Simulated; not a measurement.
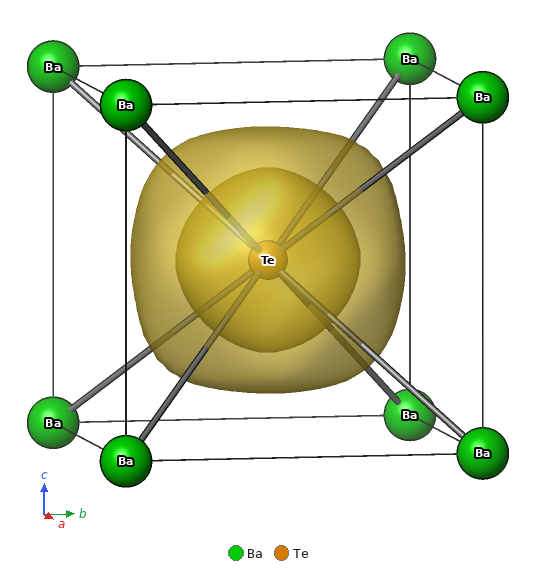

Figure 1: BaTe. Isosurface of the electron localisation function at 0.6 (yellow), seen slightly off an axis. Only the valence region is drawn (cores and ρ < 0.01 e/Å³ removed). Sticks mark near contacts.

Space group P4/mmm; started from the CsCl prototype, which need not be the ambient phase; changed on purpose from its base cell (biaxial xy strain +1.7%).

Computed with DFT, r2SCAN, plane waves, PAW.

What do the ELF domains correspond to?

At this value the surface marks out one region wrapped around Te (its valence shell), counted in one cell of 2 atoms. Regions shared between cells count once.

Values along the shortest contacts:
Ba–Te (3.72 Å): the ELF peaks at about 0.75 in the valence shell of Te, 1.4 Å from its nucleus, and drops to about 0.10 between the two atoms: no shared electron pair shows on this line.

Cost: the r2SCAN single point behind this (2 atoms in its input) took 5.5 s on 4 threads of Arm Neoverse N1. The host was shared, and the program was a development build.
